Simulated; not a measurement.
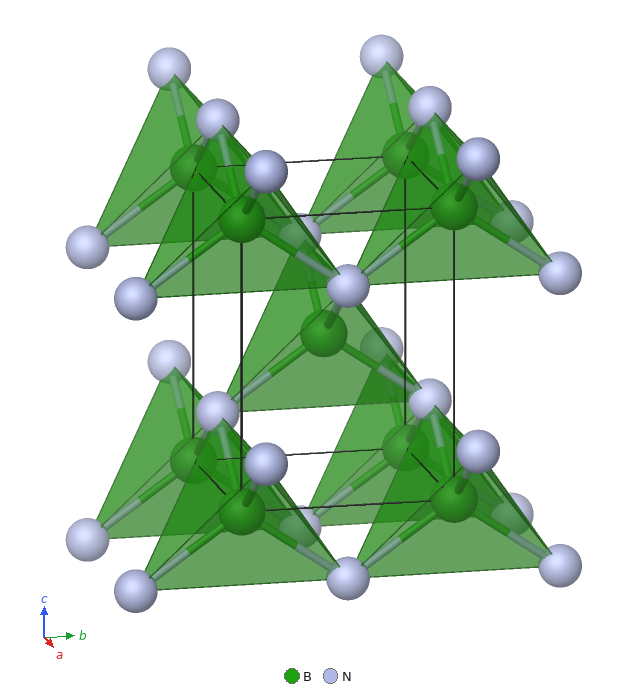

A polyhedral rendering, viewed slightly off an axis. One conventional unit cell is framed, with atoms on its boundary repeated. Some atoms of the next cells are drawn as well.

BN, space group Imm2 (No. 44), a = 2.500 Å, b = 2.604 Å, c = 3.610 Å, α = 90.00°, β = 90.00°, γ = 90.00°. Starting structure: a structure type filled with these elements by a generator (whether the compound takes this form wasn't checked). The cell was then strained or its atoms displaced on purpose. An electronic-structure calculation with the program was run on it.

This one geometry was computed with an electronic-structure code (DFT, plane waves, PAW) at three levels of theory: HSE06, r2SCAN and PBE. It was relaxed with r2SCAN and then strained.

> Which level gives the highest pressure at this volume, and what does that say about its equilibrium volume?

Highest: PBE (5.5 GPa), which points to the largest equilibrium volume. Lowest, with the smallest volume: HSE06 (-3.7 GPa). Levels within 0.5 GPa of each other can't be told apart.

> How does the band gap change with the level of theory?

PBE: a gap of 4.28 eV, indirect; r2SCAN: a gap of 4.79 eV, indirect; HSE06: a gap of 5.61 eV, indirect.

> Collect the results in a table.

| level | cutoff (eV) | k-mesh of the run's cell | gap (eV) | pressure (GPa) |
| --- | --- | --- | --- | --- |
| HSE06 | 420 | 8×8×8 | 5.61 | -3.7 |
| r2SCAN | 500 | 12×12×12 | 4.79 | 0.8 |
| PBE | 420 | 12×12×12 | 4.28 | 5.5 |

Gaps are taken on the k-mesh, the band path or extra points of each run.

Wall-clock times with 2 atoms in the input: PBE single point, 0.86 s; r2SCAN single point, 1.4 s; HSE06 single point, 10 s. They ran on 4 threads of Intel Xeon 6975P-C (Granite Rapids). Launch command: `dft run input.yaml --threads 4 --pin off --max-ram 3686MiB --backend cpu --events-out ev --progress --plain --runs-dir out`. This isn't a like-for-like benchmark. The hosts were shared, and the program was a development build.
